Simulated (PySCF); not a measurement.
C₆H₆O (phenol)

The calculation's input:

```
{"job": {"xc": "PBE0", "basis": "pcSseg-1", "solvent": "chloroform", "kind": "nmr", "pop": true}, "charge": 0, "multiplicity": 1}
O      2.318651     0.234518     0.230232
C      0.989993     0.035578     0.099428
C      0.094055     1.077675    -0.160375
C     -1.268285     0.810848    -0.283463
C     -1.751053    -0.489098    -0.150660
C     -0.852053    -1.525571     0.107642
C      0.509394    -1.271769     0.232593
H      2.510958     1.171007     0.115627
H      0.467382     2.101389    -0.266343
H     -1.957555     1.634308    -0.486109
H     -2.818972    -0.694626    -0.247057
H     -1.216356    -2.550480     0.214201
H      1.223379    -2.072542     0.434389
```

Launched as:

```sh
OMP_NUM_THREADS=1 python ens_run.py task.json out
```

Geometry: PBE0-D3(BJ)/def2-SVP.

Method: PySCF, PBE0/pcSseg-1, SCF density, in a chloroform solvent model, non-relativistic.

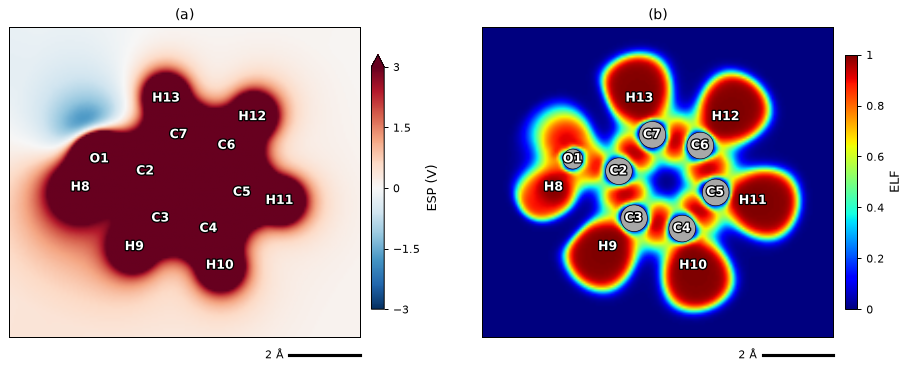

Figure 1. (a) molecular electrostatic potential; (b) ELF on the molecular plane. Grey discs cover the atomic cores in the ELF map.

**What do the fields say about this system?**

- The plane passes through O, C and H nuclei.
- C–O (1.35 Å): the ELF peaks at about 0.90 between the atoms: a shared but strongly polarised pair.
- C–C (1.39 Å): the ELF peaks at about 0.95 between the atoms (a covalent bond).
- O–H (0.96 Å): the ELF climbs to about 1 towards the hydrogen, as it does in any bond to H; an ordinary covalent bond to hydrogen.
- C–H (1.09 Å): the ELF climbs to about 1 towards the hydrogen; a covalent bond by its length.
- The ELF also peaks beside O1, away from the bonds: lone-pair regions.
- In this plane, outside the dense part of the molecule, the potential is most negative (−1.7 V) near O1.

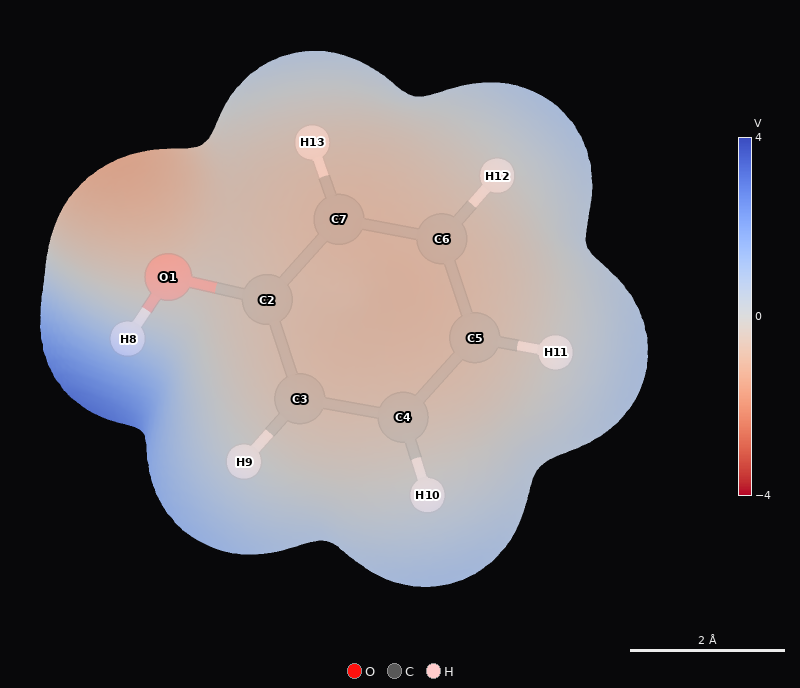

Figure 2. The electrostatic potential painted on the density surface at 0.002 e/bohr³, seen at a tilt; red is negative and blue positive.

**Describe the electrostatic potential map.**

The most negative region (about −1.3 V, or −30 kcal/mol for a unit charge) lies over O1, the most positive (about +3.0 V, or +69 kcal/mol for a unit charge) over H8. O1 is a likely acceptor of a hydrogen bond.

**How polar is the molecule by this calculation?**

Its dipole moment is 1.70 D.

Timing: the PBE0/pcSseg-1 NMR shielding run behind this (13 atoms in its input) needed 18 s of wall time on one thread of Arm Neoverse V1, with a peak memory of 0.85 GiB. The host was shared with other jobs, which can slow a run.
